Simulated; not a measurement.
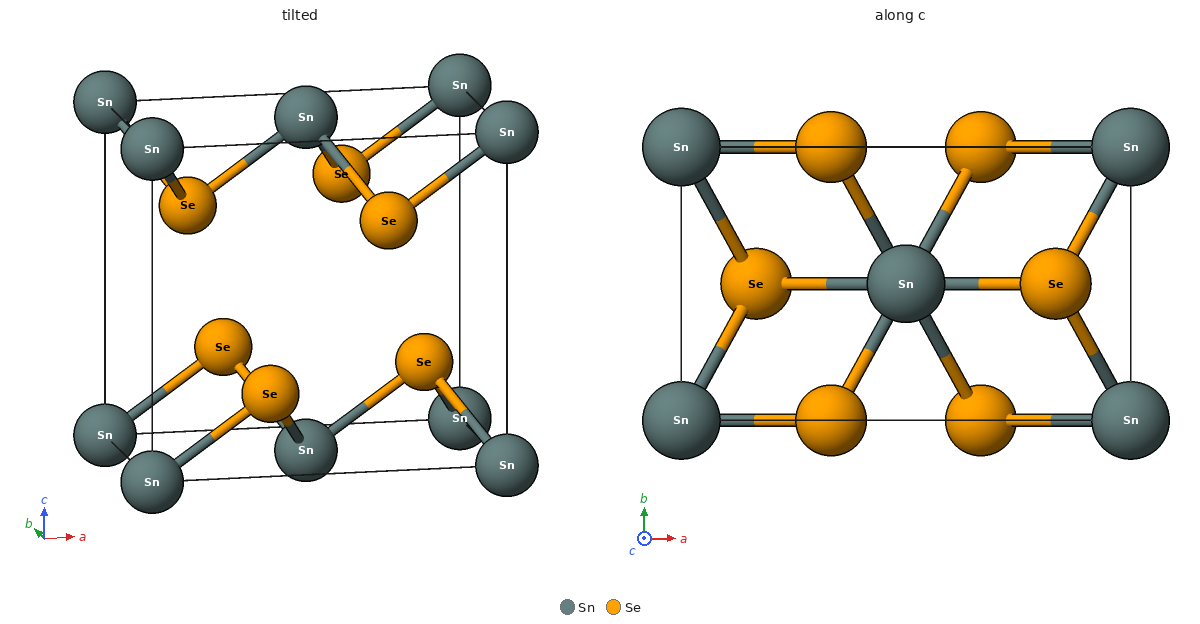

Structure drawing (ball-and-stick), viewed slightly off an axis and along the c axis. The lines enclose the conventional unit cell; boundary atoms appear with their images.

SnSe2, space group C2/m (No. 12), a = 6.625 Å, b = 4.033 Å, c = 6.227 Å, α = 90.00°, β = 90.00°, γ = 90.00°. The starting point was a structure type filled with these elements by a generator (whether the compound takes this form wasn't checked). The cell was then strained or its atoms displaced on purpose. It was run through an electronic-structure code as a DFT input.

This one geometry was computed with an electronic-structure code (DFT, plane waves, PAW) at three levels of theory: HSE06, PBE and r2SCAN.

> Which level gives the highest pressure at this volume, and what does that say about its equilibrium volume?

Highest: PBE (0.5 GPa), which points to the largest equilibrium volume. Lowest, with the smallest volume: HSE06 (-2.2 GPa). Levels within 0.5 GPa of each other can't be told apart.

> How does the band gap change with the level of theory?

PBE: a gap of 0.36 eV, indirect; r2SCAN: a gap of 0.62 eV, indirect; HSE06: a gap of 1.09 eV, indirect.

> Collect the results in a table.

| level | cutoff (eV) | k-mesh of the run's cell | gap (eV) | pressure (GPa) |
| --- | --- | --- | --- | --- |
| HSE06 | 420 | 6×6×4 | 1.09 | -2.2 |
| PBE | 420 | 12×12×4 | 0.36 | 0.5 |
| r2SCAN | 500 | 12×12×4 | 0.62 | -1.5 |

Gaps are taken on the k-mesh, the band path or extra points of each run.

Wall times with 3 atoms in the input: PBE single point, 5.7 s; r2SCAN single point, 14 s; HSE06 single point, 2.4 min. They ran on 4 threads (processor not recorded). Each time covers all that its run computed. The program was a development build.
